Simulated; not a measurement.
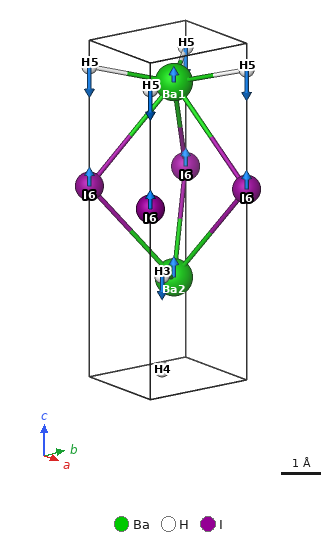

A relaxation of solid Ba$_{2}$H$_{3}$I (built on the Sm2Ga3Cu-156 type type). The starting structure is drawn; blue arrows show the displacements (the part carried along by the change of the cell is left out), 30 times their true length.

A ball-and-stick model of the cell of the calculation, seen slightly off an axis.

Computed with DFT, r2SCAN+rVV10, plane waves, PAW. Set-up: plane-wave cutoff 500 eV; k-point mesh 6 × 6 × 4; occupations fermi dirac; smearing width 0.03 eV; no spin polarisation; cell and atoms relaxed; force threshold 0.01 eV/Å; at most 120 steps.

Q: Which element moves most?

A: Hydrogen: up to 0.028 Å, against 0.019 Å for barium.

Q: Describe the change and its energy.

A: The energy falls by 23.2 meV per cell of the calculation in 5 accepted moves (6 points after the start). Largest force component: 0.15 eV/Å at the start, 0.0029 eV/Å at the end. The pressure goes from 1.24 to 0.01 GPa. At 1 point the geometry stayed and the basis and grid were re-selected for the new cell (energy shift of 0.8 meV per cell of the calculation at most each time). H5 moves most relative to the cell: 0.028 Å along −c. By element the largest moves are H 0.028 Å, Ba 0.019 Å, I 0.018 Å. The drawn cell changes as follows: a = b 4.169 → 4.224 Å (+1.3 %), c 8.967 → 9.148 Å (+2.0 %); the volume changes by +4.7 %. Some distances before and after: Ba2–I6 3.526 → 3.584 Å, Ba1–I6 3.560 → 3.618 Å, Ba1–H4 2.942 → 2.978 Å, Ba2–H3 2.443 → 2.469 Å. The space group stays P3m1 (No. 156). Cost: 77 s on 2 threads of Intel(R) Xeon(R) Platinum 8488C (Sapphire Rapids) (shared host), peak memory 0.9 GiB.
